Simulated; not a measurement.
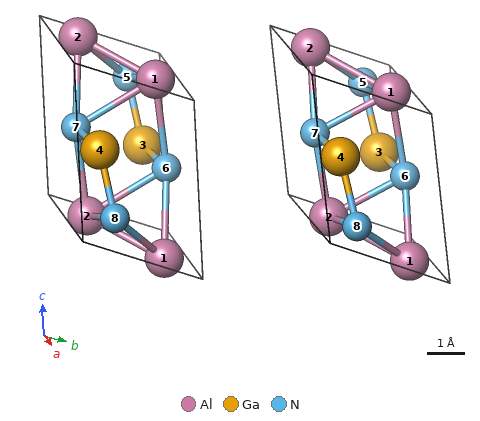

Two geometries of solid AlGaN$_{2}$ (built on the NaAlTe2-140 type type), drawn at one scale. One is the start of a relaxation, the other its converged end. The picture is a ball-and-stick view of the cell of the calculation, seen slightly off an axis.

Computed with an electronic-structure code, DFT, PBEsol, plane waves, PAW. (plane-wave cutoff 420 eV; k-point mesh 6 × 6 × 6; occupations fermi dirac; smearing width 0.03 eV; no spin polarisation; cell and atoms relaxed; force threshold 0.01 eV/Å; at most 120 steps)

Which one is relaxed?

Answer. The right one is the relaxed one. The largest moves relative to the cell, 0.15 Å, are those of N5, N6, N7 and N8. N7 goes along [−1 1 0]. Ga and Al stay in place. The drawn cell changes as follows: a = b = c 4.877 → 4.629 Å (−5.1 %), α 104.8° → 108.1°, β 104.8° → 108.1°, γ 119.2° → 112.3°; the volume changes by −12.7 %. Some distances before and after: Al1–N5 2.525 → 2.358 Å, Al1–Al2 2.466 → 2.580 Å, Ga3–Ga4 2.466 → 2.580 Å, Ga3–N5 1.903 → 1.956 Å. The space group stays I4/mcm (No. 140). The energy falls by 248 meV per atom in 6 accepted moves (8 points after the start). Largest force component: 1 eV/Å at the start, 0.00035 eV/Å at the end. Pressure: −3.53 GPa at the start and 0.00 GPa at the end. At 2 points the geometry stayed and the basis and grid were re-selected for the new cell (energy shift of 1.5 meV per atom at most each time). The run took 10 s on 4 threads of Intel(R) Xeon(R) Platinum 8488C (Sapphire Rapids) (shared host), peak memory 0.54 GiB.
